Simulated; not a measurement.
Th₂N₃: several calculations on one system

### Relaxation

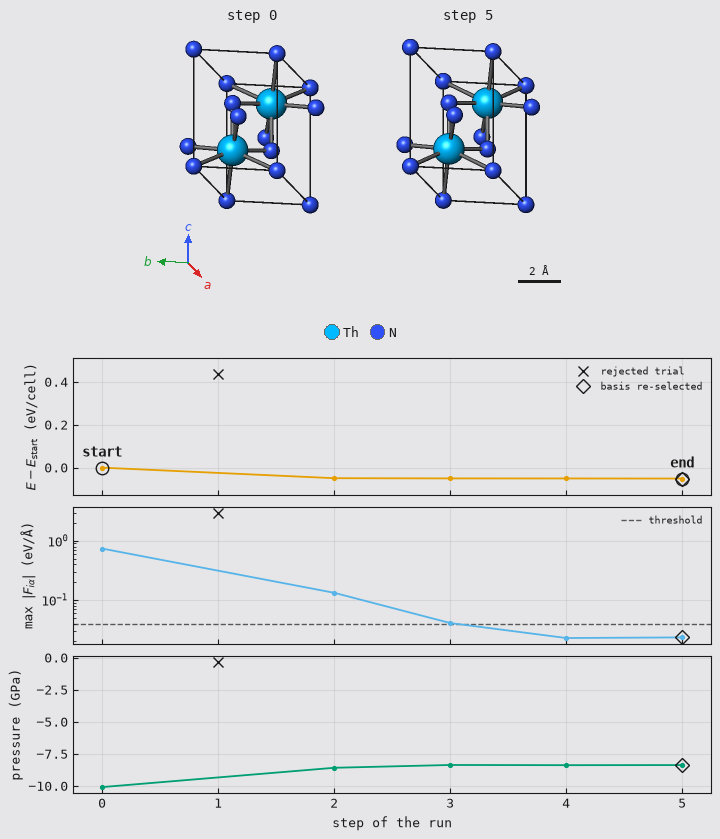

First and last geometry of a relaxation of solid Th₂N₃ (built on the La2O3 type) (coarse preliminary run), with the history of the run. A ball-and-stick model of the cell of the calculation, seen from a free direction.

Level of theory: DFT PBE, scalar-relativistic, plane waves, PAW. (plane-wave cutoff 420 eV; k-point mesh 6 × 6 × 4; occupations gaussian; smearing width 0.05 eV; no spin polarisation; cell relaxed at fixed volume; force threshold 0.04 eV/Å; at most 40 steps)

**Did the run converge, and what did it change?**

It converged. Over 3 accepted moves (5 points after the start) the energy falls by 50.8 meV per cell of the calculation. The largest force component goes from 0.74 to 0.023 eV/Å. Pressure: −10.08 GPa at the start and −8.37 GPa at the end. The line search rejected the trial step at point 1 of the run, counted from 0. At 1 point the geometry stayed and the basis and grid were re-selected for the new cell (energy shift of 0.4 meV per cell of the calculation at most each time). The largest moves relative to the cell, 0.047 Å, are those of Th atoms. By element the largest moves are Th 0.047 Å, N 0.042 Å. The drawn cell changes at constant volume: a = b 4.015 → 3.981 Å (−0.8 %), c 6.256 → 6.363 Å (+1.7 %). Among the contacts that change: N–Th 2.504 → 2.458 Å, N–Th 2.785 → 2.810 Å, N–Th 2.411 → 2.395 Å. Among the angles between lasting bonds that change: Th–N–Th 87.7° → 89.8°, Th–N–Th 92.3° → 90.2°. The space group stays P-3m1 (No. 164). Cost: 7.5 s on 4 threads of Arm Neoverse V2 (shared host), peak memory 0.41 GiB.

### Relaxation

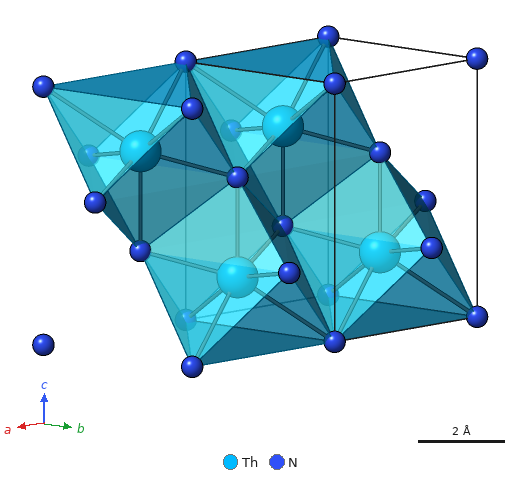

Starting structure of a crystal of Th2N3 (built on the La2O3 type) (coarse preliminary run). The picture is a polyhedral view of the cell of the calculation, repeated 2 × 1 × 1 with one cell outlined, seen from a free direction.

Case: volume 16.593 Å^3/atom.

The calculation used DFT PBE, scalar-relativistic, plane waves, PAW.

Input
```yaml
crystal:
  lattice:
    - [3.9135771659, -1.0e-10, 0.0]
    - [-1.9567885829, 3.3892572454, 0.0]
    - [0.0, 0.0, 6.254683648]
  atoms:
    - { symbol: Th, position: [0.3333333333, 0.6666666667, 0.2540092449] }
    - { symbol: Th, position: [0.6666666667, 0.3333333333, 0.7459907551] }
    - { symbol: "N", position: [0.0, 0.0, 0.0] }
    - { symbol: "N", position: [0.3333333333, 0.6666666667, 0.6403836199] }
    - { symbol: "N", position: [0.6666666667, 0.3333333333, 0.3596163801] }
basis:
  ecutwfc: 420
  ecutrho_ratio: 4
kpoints:
  mp_grid: { grid: [6, 6, 4] }
hamiltonian:
  xc: pbe
scf:
  occupations: { method: gaussian, width: 0.05 }
output:
  forces: true
  stress: true
  eigenvalues: true
relax:
  f_tol: 0.04
  max_steps: 40
  cell: { stress_tol: 0.4, fix: [volume] }
```

Launched with:
```bash
dft run input.yaml --threads 4 --pin off --max-ram 8192MiB --backend cpu --events-out ev --progress --plain --runs-dir out
```

**Where does the relaxation end?**

The largest moves relative to the cell, 0.025 Å, are those of Th1 and Th2. Th2 goes along +c. Largest moves by element: Th 0.025 Å, N 0.005 Å. The drawn cell changes at constant volume: a = b 3.914 → 3.928 Å (+0.4 %), c 6.255 → 6.210 Å (−0.7 %). Among the contacts that change: Th1–N3 2.762 → 2.748 Å, Th1–N5 2.354 → 2.366 Å, Th1–N4 2.417 → 2.429 Å. The space group stays P-3m1 (No. 164). Over 2 accepted moves (4 points after the start) the energy falls by 15.7 meV per cell of the calculation. Largest force component: 0.55 eV/Å at the start, 0.0042 eV/Å at the end. The pressure goes from −0.98 to −2.17 GPa. The line search rejected the trial step at point 1 of the run, counted from 0. The SCF was repeated once at an unchanged geometry on a basis and grid sized afresh for the cell, which shifted the energy by 0.2 meV per cell of the calculation at most.

History of the run:

```json
{"step": "0", "E − E(0), meV/atom": "0.00", "largest force component, eV/Å": "0.5476", "pressure, GPa": "-0.98", "note": ""}
{"step": "1", "E − E(0), meV/atom": "29.87", "largest force component, eV/Å": "1.8627", "pressure, GPa": "-5.20", "note": "rejected"}
{"step": "2", "E − E(0), meV/atom": "-3.08", "largest force component, eV/Å": "0.0411", "pressure, GPa": "-2.28", "note": ""}
{"step": "3", "E − E(0), meV/atom": "-3.12", "largest force component, eV/Å": "0.0044", "pressure, GPa": "-2.17", "note": ""}
{"step": "4", "E − E(0), meV/atom": "-3.15", "largest force component, eV/Å": "0.0042", "pressure, GPa": "-2.17", "note": "same geometry, new basis"}
```

The structure at the end:

```
Th N
1.0
     3.92753    0.00000    0.00000
    -1.96376    3.40134    0.00000
     0.00000    0.00000    6.21033
Th N
2 3
Cartesian
  0.0000 2.2676 1.5530
  1.9638 1.1338 4.6574
  0.0000 0.0000 6.2103
  0.0000 2.2676 3.9816
  1.9638 1.1338 2.2287
```

### Distortion

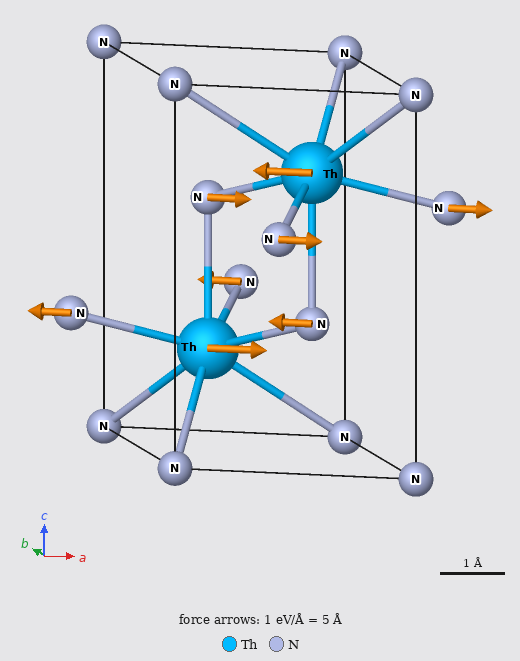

A changed version of crystalline Th$_{2}$N$_{3}$ (built on the La2O3 type), with the computed forces as orange arrows. Besides, the cell is strained by +1.0 % along [1 −3 0], −0.1 % along c, −1.0 % along [3 2 0] (volume −0.1 %). Style: ball-and-stick. Shown: the cell of the calculation, slightly off an axis.

Method: DFT PBE, scalar-relativistic, plane waves, PAW. (plane-wave cutoff 420 eV; k-point mesh 8 × 8 × 6; occupations gaussian; smearing width 0.05 eV; no spin polarisation)

How do the forces relate to the distortion?

Answer. The atoms keep their fractional coordinates. No relaxation follows. Energy change: +1.7 meV per atom. Pressure: −0.2 GPa before, 0.0 GPa after. The principal stresses (compression positive) are 1.8 GPa roughly along [3 2 0], −1.6 GPa roughly along [1 −3 0], none along the third axis. The largest forces, 0.19 eV/Å, act on 2 Th atoms of the calculation's cell. Some distances before and after: N–Th 2.359 → 2.339 to 2.377 Å, N–Th 2.732 → 2.714 to 2.746 Å. The space group (tolerance 0.01 Å) goes from P-3m1 (No. 164) to P-1 (No. 2).
